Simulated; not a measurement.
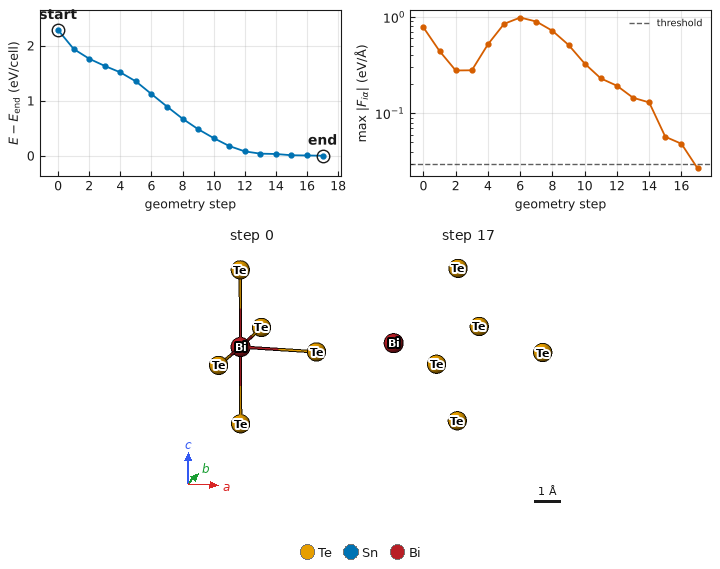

First and last geometry of a relaxation of a defect cell of composition Te$_{31}$Sn$_{31}$Bi (cell charge −1), with the history of the run. A ball-and-stick model of the atoms within 4.2 Å of the atom that moves most (axes of the cell of the calculation (origin shifted)), seen slightly off an axis.

These are results of DFT, PBEsol, PAW, plane waves, not measurements. Set-up: plane-wave cutoff 420 eV; k-point mesh 1 × 1 × 1; mesh shifted by (0.25, 0.25, 0.25); no spin polarisation; atoms relaxed in a fixed cell; force threshold 0.03 eV/Å; at most 80 steps.

Q: Read the history and describe the run.

A: It converged. The atom that moves furthest is the Bi atom (2.57 Å along −a). By element the largest moves are Bi 2.57 Å, Sn 0.47 Å, Te 0.41 Å. The lattice vectors keep their values. Among the contacts that change: Bi–Te 3.130 → 6.112 Å, Bi–Te 3.142 → 4.146 Å, Bi–Te 3.118 → 3.972 Å. Near contacts open, among them: Bi–Te (3.13 → 6.11 Å), Bi–Te (3.14 → 4.14 Å), Bi–Te (3.14 → 4.15 Å). After 17 geometry steps the energy has fallen by 2.284 eV per cell of the calculation. The largest force component goes from 0.78 to 0.027 eV/Å. The run took 16 s on 1 × NVIDIA GB200 with 8 threads of Arm Neoverse-V2, peak memory 2.3 GiB.

Limits of the set-up: the cell is charged, on a uniform background, and energies carry no finite-size correction.
